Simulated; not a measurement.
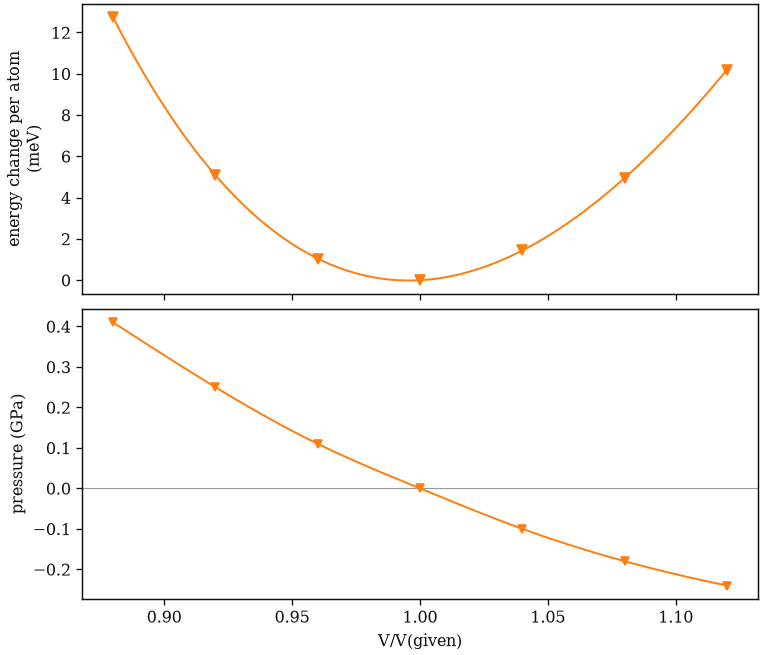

Calculation: plane-wave DFT, scalar-relativistic PAW made under PBE with cores redone for the functional, no dispersion; the given relaxed cell is scaled uniformly, energy at zero smearing counts from the unscaled cell, pressure at the given Fermi-Dirac smearing is positive in compression. Level: r2SCAN, no spin polarisation.

- wave cutoff: 500 eV
- smearing width: 0.1 eV
- k mesh: 9×9×9

Cell as given: a = 5.132 Å, b = 5.132 Å, c = 5.132 Å, α = 60.00°, β = 60.00°, γ = 60.00°; 1 atom.

Figure. Energy change per atom and pressure against V/V(given) for Rb, space group Fm-3m (No. 225).

V(given) is 95.60 Å³/atom; the printed pressures vanish at a volume slightly off the minimum of the energy fit, as a finite basis (Pulay stress) and smearing make them.

A third-order Birch–Murnaghan fit gives V0 = 95.19 Å³/atom, B0 = 2.64 GPa and B′ = 3.6. The energy change per atom is 12.73 meV at V/V(given) 0.88 and 10.19 meV at 1.12; the lowest computed point is at V/V(given) 1.00 (0.00 meV), and no other minimum shows. The pressure falls from 0.41 GPa at V/V(given) 0.88 to −0.24 GPa at 1.12, and changes sign near 1.00.

Run times: 7 timed runs behind this (r2SCAN equation of state) needed 7.6 to 11 s of wall time each (median 9.5 s), on one thread of Intel Xeon Platinum 8259CL (Skylake/Cascade Lake). Launch command: `dft run input.yaml --threads 1 --pin off --max-ram 3584MiB --backend cpu --events-out ev --progress --plain --runs-dir out`. The hosts were shared with other jobs. The program was a development build.
